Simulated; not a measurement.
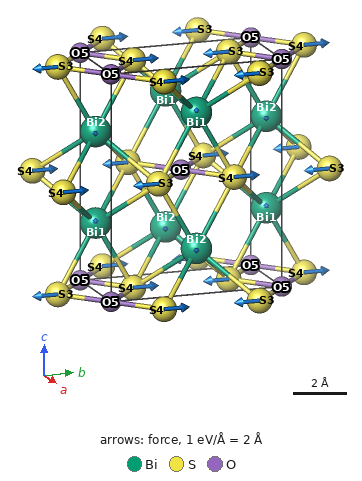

Starting geometry of solid Bi$_{2}$S$_{2}$O (built on the K2Te2Pd-71 type type) with the computed forces as blue arrows. Style: ball-and-stick. Shown: the conventional cell (2 times the calculation's cell), slightly off an axis. Lengths and directions refer to the drawn axes.

The calculation used an electronic-structure code, DFT, PBEsol, plane waves, PAW.

The input:
```yaml
crystal:
  lattice:
    - [-1.7540989, 3.47677291, 4.50266311]
    - [1.7540989, -3.47677291, 4.50266311]
    - [1.7540989, 3.47677291, -4.50266311]
  atoms:
    - { symbol: Bi, position: [0.29905158, 0.79905158, 0.5] }
    - { symbol: Bi, position: [0.70094842, 0.20094842, 0.5] }
    - { symbol: S, position: [0.77921615, 0.5, 0.27921615] }
    - { symbol: S, position: [0.22078385, 0.5, 0.72078385] }
    - { symbol: O, position: [0.0, 0.0, 0.0] }
kpoints:
  mp_grid: { grid: [6, 6, 6] }
hamiltonian:
  xc: pbesol
scf:
  occupations: { method: fermi_dirac, width: 0.03 }
relax:
  f_tol: 0.01
  cell: {}
  max_steps: 120
```

Run as
```bash
dft run input.yaml --threads 2 --pin off --max-ram 2211MiB --backend cpu --events-out ev --progress --plain --runs-dir out
```

Is this structure relaxed? If not, where do the atoms go?

It isn't relaxed: the largest force vector, on S atoms, is 0.53 eV/Å. The final displacements follow the starting forces only in part (cosine between the two patterns 0.77). Over 15 accepted moves (18 points after the start) the energy falls by 4.044 eV per cell of the calculation. Largest force component: 0.53 eV/Å at the start, 0.00088 eV/Å at the end. The pressure goes from −8.39 to 0.00 GPa. The SCF was repeated 3 times at an unchanged geometry on a basis and grid sized afresh for the cell, which shifted the energy by 53.8 meV per cell of the calculation at most. The largest moves relative to the cell, 0.71 Å, are those of S3 and S4. S3 goes along −b. Largest moves by element: S 0.71 Å, Bi 0.39 Å. O stays in place. Cell: a 3.508 → 3.631 Å (+3.5 %), b 6.954 → 8.235 Å (+18.4 %), c 9.005 → 6.578 Å (−27.0 %). Volume −10.5 %. Some distances before and after: Bi1–Bi2 5.386 → 3.162 Å, Bi1–O5 3.214 → 2.407 Å, S3–O5 2.331 → 3.110 Å, Bi1–S3 3.181 → 2.958 Å. Among the angles between lasting bonds that change: S3–Bi1–S4 59.4° → 115.9°, Bi1–S4–Bi2 120.6° → 64.1°. The space group stays Immm (No. 71).

A run of the PBEsol relaxation behind this (5 atoms in its input) took 52 s on 2 threads of Intel Xeon Platinum 8488C (Sapphire Rapids), with a peak memory of 0.53 GiB. The host was shared, and the program was a development build.
